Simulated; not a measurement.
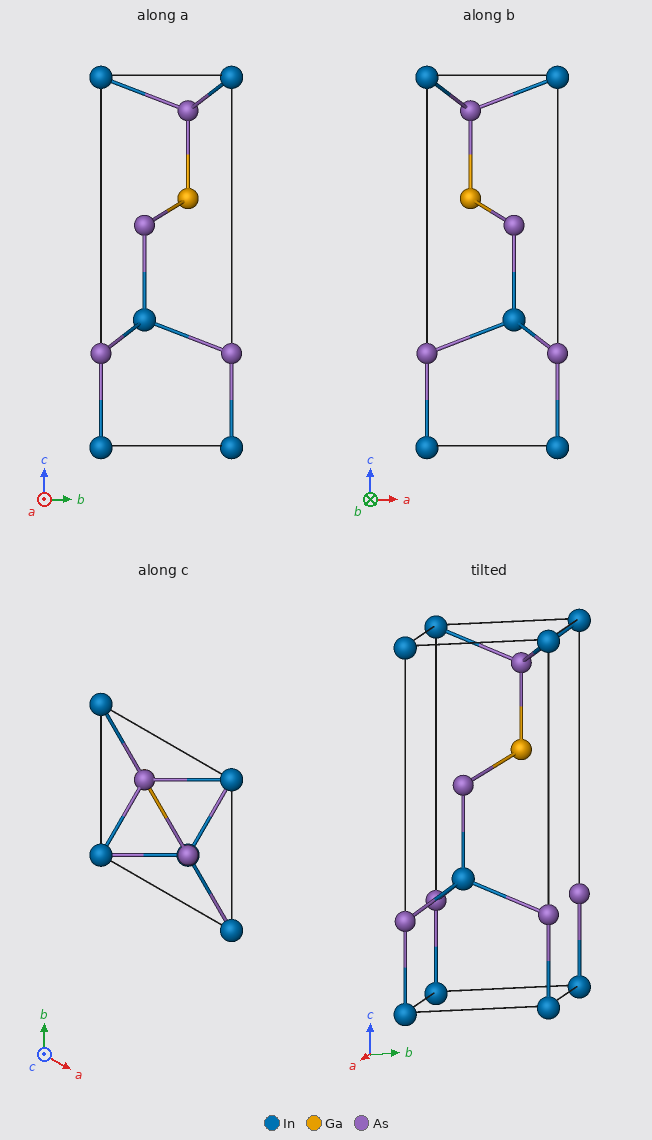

Ball-and-stick drawing of the structure, looking along the a axis, along the b axis, along the c axis and slightly off an axis. Lines trace the edges of the conventional unit cell.

Lattice parameters: a = 4.2728 Å, b = 4.2728 Å, c = 10.4922 Å, α = 90.000°, β = 90.000°, γ = 120.000°.

Write the structure as a CIF in P1 with every atom of the cell, with free fractional coordinates to two decimals.

Answer.
```cif
data_structure
_symmetry_space_group_name_H-M 'P 1'
_symmetry_Int_Tables_number 1
_cell_length_a 4.2728
_cell_length_b 4.2728
_cell_length_c 10.4922
_cell_angle_alpha 90.000
_cell_angle_beta 90.000
_cell_angle_gamma 120.000
_cell_volume 165.89
loop_
_atom_site_label
_atom_site_type_symbol
_atom_site_fract_x
_atom_site_fract_y
_atom_site_fract_z
_atom_site_occupancy
In1 In 0.00 0.00 0.99 1
In2 In 0.6667 0.3333 0.34 1
Ga1 Ga 0.3333 0.6667 0.67 1
As1 As 0.3333 0.6667 0.90 1
As2 As 0.6667 0.3333 0.60 1
As3 As 0.00 0.00 0.25 1
```

Starting structure: a structure type filled with these elements by a generator (whether the compound takes this form wasn't checked). It is drawn as it came out of a relaxation with DFT PBE, scalar-relativistic, plane waves, PAW.

Run time: the PBE cell relaxation behind this (6 atoms in its input) took 6.8 min of wall time on one thread of Intel Xeon at 2.5 GHz (Skylake/Cascade Lake), with a peak memory of 0.72 GiB. The command was `dft run input.yaml --threads 1 --pin off --max-ram 2560MiB --backend cpu --events-out ev --progress --plain --runs-dir out`. The host was shared with other jobs. The program was a development build.
